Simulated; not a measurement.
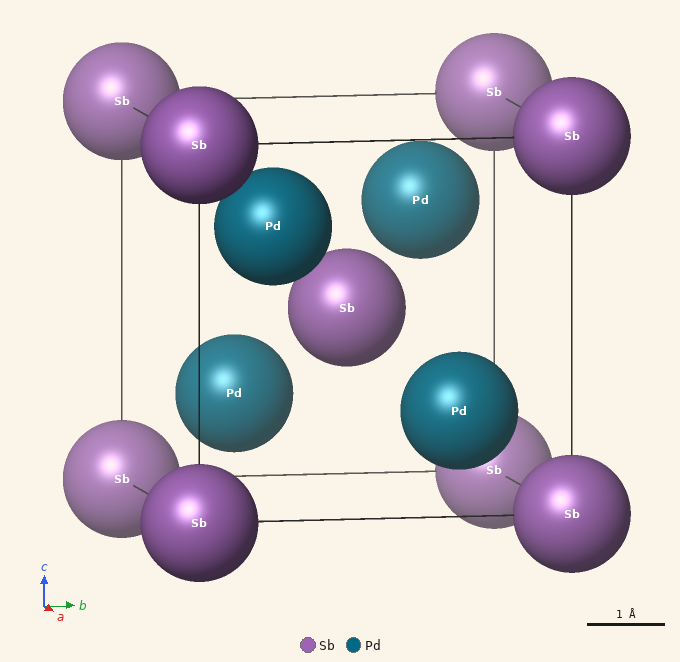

We look at a spheres-only model of the crystal slightly off an axis. The wireframe shows the simulation cell.

```yaml
crystal:
  lattice:
    - [4.94743, 0.00000, 0.00000]
    - [0.00000, 4.94743, 0.00000]
    - [0.00000, 0.00000, 4.94743]
  atoms:
    - { symbol: Sb, position: [0.00000, 0.00000, 0.00000] }
    - { symbol: Sb, position: [0.50000, 0.50000, 0.50000] }
    - { symbol: Pd, position: [0.25000, 0.25000, 0.25000] }
    - { symbol: Pd, position: [0.25000, 0.75000, 0.75000] }
    - { symbol: Pd, position: [0.75000, 0.75000, 0.25000] }
    - { symbol: Pd, position: [0.75000, 0.25000, 0.75000] }
```

Computational set-up: DFT, PAW plane waves, r2SCAN, a kinetic-energy cutoff of 500 eV, 7×7×7 k-points, Gaussian smearing of 0.15 eV, no spin polarisation. The pressure of the cell is 61 GPa.

**State the Bader charges by element.**

Sb +0.93 e; Pd -0.47 e.

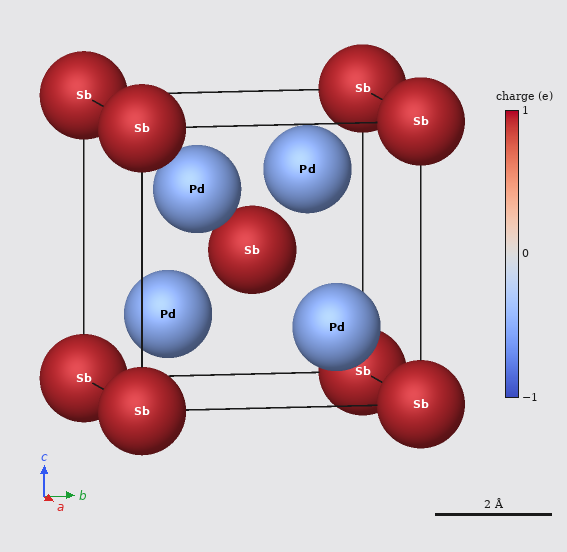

The atoms coloured by those charges.

Shown is a generated cell, made by putting these elements into a known structure type (the compound may or may not exist in this form), as it stood before any relaxation. An electronic-structure calculation with the program was run on it.

At this level of theory the cell isn't at rest (compressed, at 61 GPa), so its distances can differ from those at equilibrium, the more so the softer the solid.

The run behind this (6 atoms in its input) took 3.1 min (wall time) on one thread (processor not recorded). The program was a development build.
